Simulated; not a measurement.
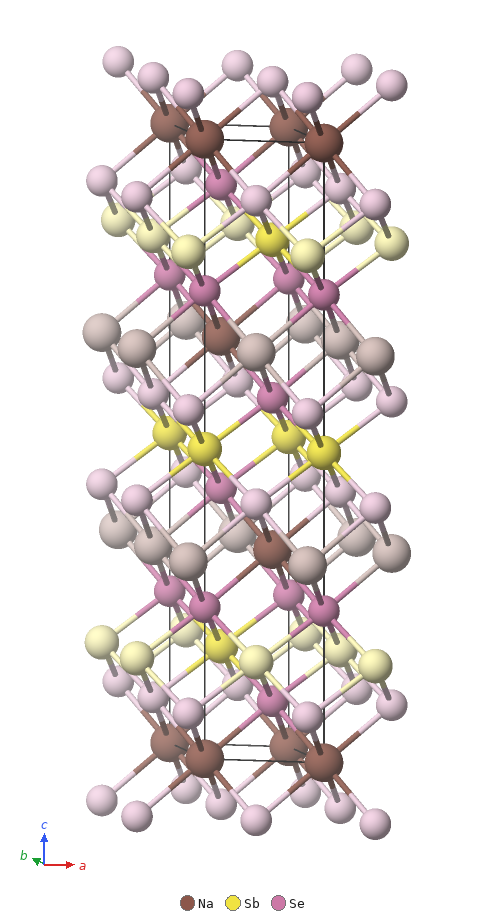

Ball-and-stick representation of a periodic structure, projected slightly off an axis. The edges of the conventional unit cell are marked. Neighbours across the faces are drawn wherever a bond reaches them, in fainter colours.

NaSbSe2, α-NaFeO₂ type, space group R-3m (No. 166), a = 4.125 Å, b = 4.125 Å, c = 21.061 Å, α = 90.00°, β = 90.00°, γ = 120.00°. The model was built from a structure type filled with these elements by a generator (whether the compound takes this form wasn't checked). Earlier steps of the study may have refined or changed the cell and positions. It was the input of a calculation with the program.

This one geometry was computed with an electronic-structure code (DFT, plane waves, PAW) at four levels of theory: LDA, PBE with spin-orbit coupling, r2SCAN and PBE. It was relaxed beforehand with r2SCAN.

Question: Which level gives the highest pressure at this volume, and what does that say about its equilibrium volume?

Answer: Highest: PBE with spin-orbit coupling (1.1 GPa) and PBE (1.0 GPa), which points to the largest equilibrium volume. Lowest, with the smallest volume: LDA (-2.6 GPa). Levels within 0.5 GPa of each other can't be told apart.

Question: How does the band gap change with the level of theory?

Answer: LDA: a gap of 0.55 eV, indirect; PBE with spin-orbit coupling: a gap of 0.60 eV, indirect; PBE: a gap of 0.65 eV, indirect; r2SCAN: a gap of 0.93 eV, indirect.

Question: Collect the results in a table.

Answer:
| level | cutoff (eV) | k-mesh of the run's cell | gap (eV) | pressure (GPa) |
| --- | --- | --- | --- | --- |
| LDA | 420 | 8×8×8 | 0.55 | -2.6 |
| PBE with spin-orbit coupling | 420 | 8×8×8 | 0.60 | 1.1 |
| r2SCAN | 500 | 8×8×8 | 0.93 | -0.1 |
| PBE | 420 | 8×8×8 | 0.65 | 1.0 |

Gaps are taken on the k-mesh, the band path or extra points of each run.

Run times: 4 timed runs behind this (inputs of 4 atoms) needed 5.4 to 41 s of wall time each, on 2 threads (processor not recorded). Among them: LDA single point, 5.4 s; PBE band structure, 7.4 s; r2SCAN single point, 15 s. This isn't a like-for-like benchmark. The program was a development build.
